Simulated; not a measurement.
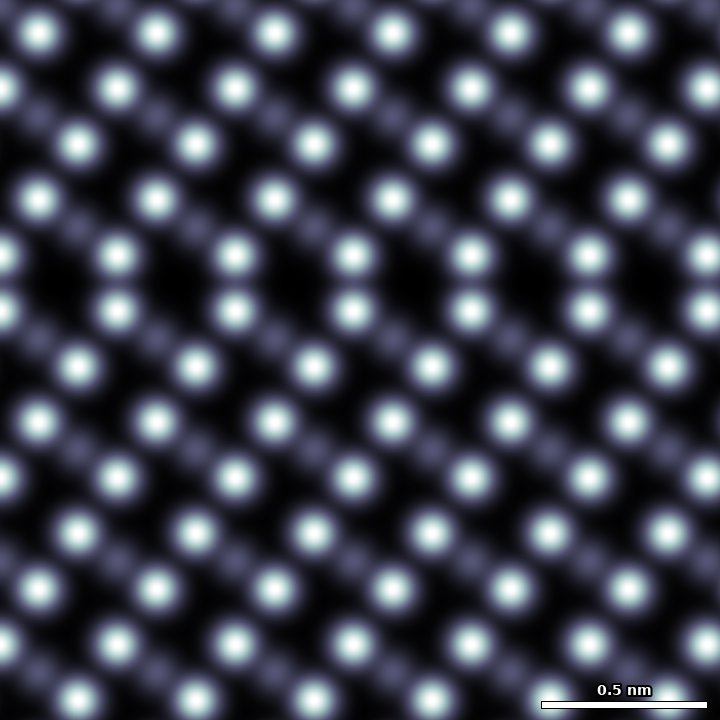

HAADF-like image of GePt2 (Fm-3m, No. 225) along [110]. Simulation: incoherent imaging, intensity Z^1.7 per atom, probe width 0.93 Å, thin sample. The display is stretched by a gamma of 0.65; percentages refer to the linear signal.

One planar defect was built into the perfect crystal by geometry alone, without relaxation. Host structure: the end point of a relaxation with DFT PBE, scalar-relativistic, plane waves, PAW; the starting structure was generated, so it need not be a known form of this composition.

Question: Find the planar defect and say what kind it is.

Answer: A planar fault (a stacking fault or antiphase boundary) runs horizontally about 9 Å below the top edge. The part above it is shifted along the boundary by 2/3 of the 3.61 Å repeat of the rows (2.4 Å to the right, the same as 1.2 Å to the left); both parts keep the same orientation.

Cost: the PBE cell relaxation behind this (3 atoms in its input) needed 19 s (wall time) on one thread (processor not recorded). The program was a development build.
